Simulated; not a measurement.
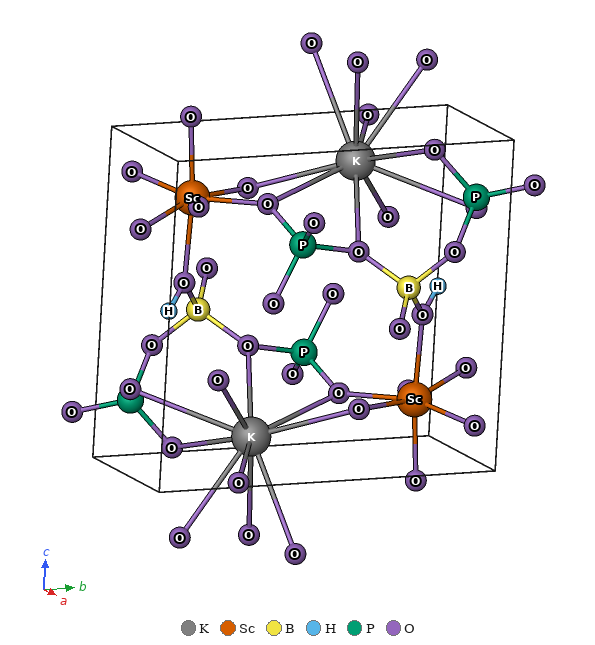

An orthographic ball-and-stick view of the structure, slightly off an axis. One conventional unit cell is framed, with atoms on its boundary repeated. A few atoms beyond the faces are included.

Unit-cell dimensions: a = 5.339 Å, b = 8.383 Å, c = 8.499 Å, α = 88.22°, β = 79.70°, γ = 86.67°.

The composition is KScBP₂HO₉.

> Give the coordination environment of P.

Each P has four O in a tetrahedral arrangement at about 1.5 to 1.6 Å.

> What are the neighbours of K?

Each K has ten O at about 2.9 to 3.2 Å.

> In how many dimensions do the bonds extend?

The bonds build a three-dimensional framework.

It goes back to a measured structure from the Crystallography Open Database. The cell was then strained or its atoms displaced on purpose. A calculation with the program used it as input.

At this level of theory the cell isn't at rest (force components up to 0.6 eV/Å), so its distances can differ from those at equilibrium, the more so the softer the solid.

The run behind this (30 atoms in its input) needed 55 s (wall time) on one thread of Intel Xeon Platinum 8559C (Emerald Rapids). The host was shared with other jobs. The program was a development build.
